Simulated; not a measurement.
This input was run:

```
crystal:
  lattice:
    - [4.2073279107, 0.0, 0.0]
    - [-2.1036639553, 3.6436528527, 0.0]
    - [0.0, 0.0, 7.8497466096]
  atoms:
    - { symbol: Mg, position: [0.0, 0.0, 0.0] }
    - { symbol: I, position: [0.3333333333, 0.6666666667, 0.2131901454] }
    - { symbol: I, position: [0.6666666667, 0.3333333333, 0.7868098546] }
kpoints:
  mp_grid: { grid: [10, 10, 5] }
  band_path:
    path:
      - [0.0, 0.0, 0.0]
      - [0.5, 0.0, 0.0]
      - [0.3333333333, 0.3333333333, 0.0]
      - [0.0, 0.0, 0.0]
      - [0.0, 0.0, 0.5]
      - [0.5, 0.0, 0.5]
      - [0.3333333333, 0.3333333333, 0.5]
      - [0.0, 0.0, 0.5]
      - [0.5, 0.0, 0.5]
    npoints: 14
scf:
  occupations: { method: fermi_dirac, width: 0.05 }
hamiltonian:
  xc: pbe
  pseudopotentials: { kind: paw }
output:
  forces: true
  stress: true
  eigenvalues: true
  efg: { contact_densities: true }
  populations: true
  bader: true
  dos: { projected: true, de: 0.2, e_range: [-14, 8] }
  write_density: true
  write_potential: true
  elf: true
  volumetric_format: npy
```

Run as:
```bash
dft run input.yaml --threads 1 --pin off --max-ram 3072MiB --backend cpu --events-out ev --progress --plain --runs-dir out
```

What will the band structure look like? The path is Γ–M–K–Γ–A–L–H–A–L.

The bands leave a gap. The gap along this path is 3.63 eV and indirect, from the valence-band top at Γ to the conduction-band bottom at L; the smallest direct gap is 3.72 eV, at Γ. Two bands meet at the valence-band top at Γ: it is doubly degenerate (spin aside). The top valence band spans 0.8 eV and the lowest conduction band 1.2 eV. The direct gaps are 4.07 eV at M, 4.38 eV at A and 4.06 eV at L.

Spin-orbit coupling is left out, which matters for I.

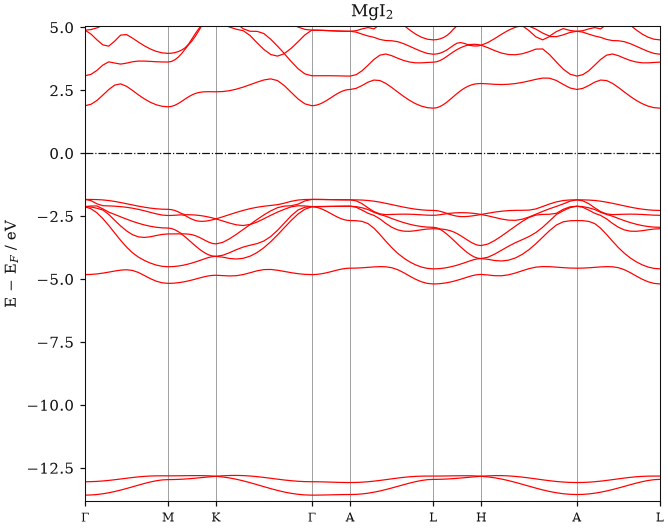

Band structure. Energies are counted from the Fermi level. The path runs straight from each named point to the next.

Timing: the run behind this (3 atoms in its input) took 25 s of wall time on one thread (processor not recorded). The program was a development build.
